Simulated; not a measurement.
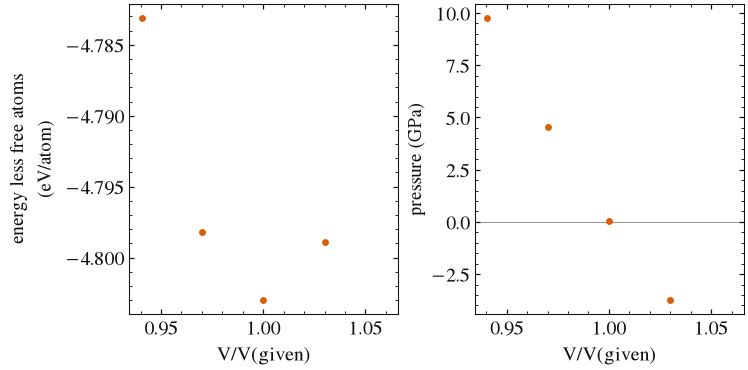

Plotted: energy less free atoms and pressure against V/V(given) for CuO, space group F-43m (No. 216) (cell built by us, not taken from a database).

The given structure:
```cif
data_structure
_symmetry_space_group_name_H-M 'P 1'
_symmetry_Int_Tables_number 1
_cell_length_a 3.1987
_cell_length_b 3.1987
_cell_length_c 3.1987
_cell_angle_alpha 60.000
_cell_angle_beta 60.000
_cell_angle_gamma 60.000
_cell_volume 23.14
loop_
_atom_site_label
_atom_site_type_symbol
_atom_site_fract_x
_atom_site_fract_y
_atom_site_fract_z
_atom_site_occupancy
Cu1 Cu 0.00000 0.00000 0.00000 1
O1 O 0.25000 0.25000 0.25000 1
```

Method: periodic Kohn-Sham DFT of a crystal at fixed atoms, scaled to the stated factor times the given cell; pressure positive in compression, energy less spherical unpolarised free atoms. Level: PBE.

- method: all-electron LAPW
- relativity: scalar
- k mesh: 16×16×16
- occupations: Fermi–Dirac
- smearing width: 0.05 eV
- basis error target: 1 (meV/atom)
- nucleus: Gaussian

V(given) is 11.57 Å³/atom.

The point at V/V(given) 1.060 is left out of the plot. What does the calculation give there?

```
V/V(given)  energy less free atoms (eV/atom)  pressure (GPa)
     1.060                           -4.7872            -6.9
```

Cost: 5 timed runs behind this (inputs of 2 atoms) needed 40 to 57 s of wall time each (median 42 s), on one thread of AMD EPYC 7R43 (Zen 3). Launch command: `dft run input.yaml --threads 1 --pin off --max-ram 2048MiB --backend cpu --events-out ev --progress --plain --runs-dir out`. The hosts were shared, and the program was a development build.
